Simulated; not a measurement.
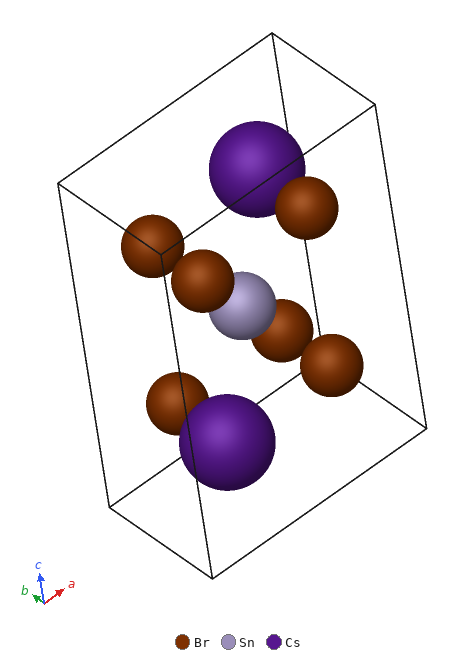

A spheres-only picture of a crystal structure, seen slightly off an axis. The outline marks the simulation cell.

Theory: DFT, PAW plane waves, PBEsol. Numerical settings: an energy cutoff of 420 eV, k-points on a 4×4×4 grid, Fermi-Dirac smearing of 0.1 eV, no spin polarisation.

What are the atomic charges by Bader's partition?

Answer. Cs +0.84 e; Sn +1.61 e; Br -0.55 e.

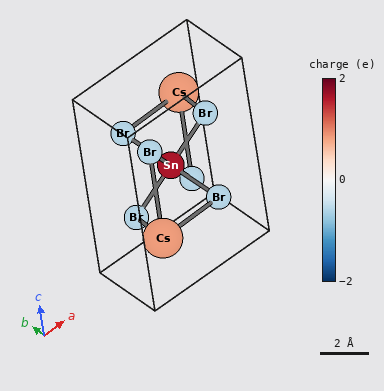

The atoms coloured by those charges.

The cell started as a generated cell, made by putting these elements into a known structure type (the compound may or may not exist in this form). Atoms and cell were optimised with DFT, PAW plane waves, PBEsol.

Cost: the run behind this (9 atoms in its input) took 48 s of wall time on 2 threads of Arm Neoverse V1, with a peak memory of 0.66 GiB. The host was shared with other jobs. The program was a development build.
